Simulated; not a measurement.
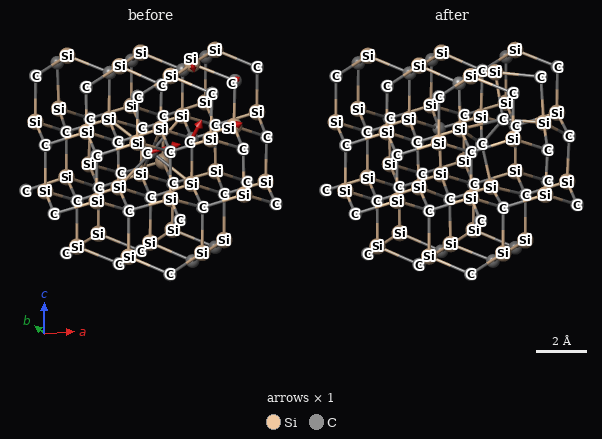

The structure of a defect cell of composition Si128C129 (cell charge −2) before (left) and after (right) a relaxation, at one scale. The red arrows give the displacements, at their true length.

Style: ball-and-stick. Shown: the atoms within 5.8 Å of the atom that moves most (axes of the cell of the calculation (origin shifted)), slightly off an axis.

Method: DFT, PBEsol, PAW, plane waves. (plane-wave cutoff 420 eV; k-point mesh 1 × 1 × 1; mesh shifted by (0.25, 0.25, 0.25); no spin polarisation; atoms relaxed in a fixed cell; force threshold 0.03 eV/Å; at most 80 steps)

Describe what moved and what it gained.

The largest move is that of a C atom, 1.31 Å roughly along [3 −2 1]. By element the largest moves are C 1.31 Å, Si 0.42 Å. The cell stays as it was. Near-neighbour distances that change, for instance: C–Si 3.086 → 1.941 Å, C–Si 1.871 → 2.888 Å, C–Si 2.195 → 3.198 Å, C–Si 2.187 → 3.148 Å. New near contacts form, among them: C–C (1.86 → 1.46 Å), C–Si (3.09 → 1.94 Å). Near contacts open, among them: C–Si (1.87 → 2.89 Å), C–Si (2.18 → 3.13 Å), C–Si (2.19 → 3.15 Å), C–Si (2.20 → 3.20 Å). Among the angles between lasting bonds that change: C–Si–C 56.1° → 95.6°, C–Si–C 55.4° → 94.8°, Si–C–Si 91.8° → 121.7°. The energy falls by 10.471 eV per cell of the calculation in 14 geometry steps. The largest force component goes from 2.1 to 0.018 eV/Å. The run took 66 s on 1 × NVIDIA GB300 Max-Q with 8 threads of Arm Neoverse-V2, peak memory 3 GiB.

Limits of the set-up: the cell is charged, on a uniform background, and energies carry no finite-size correction.
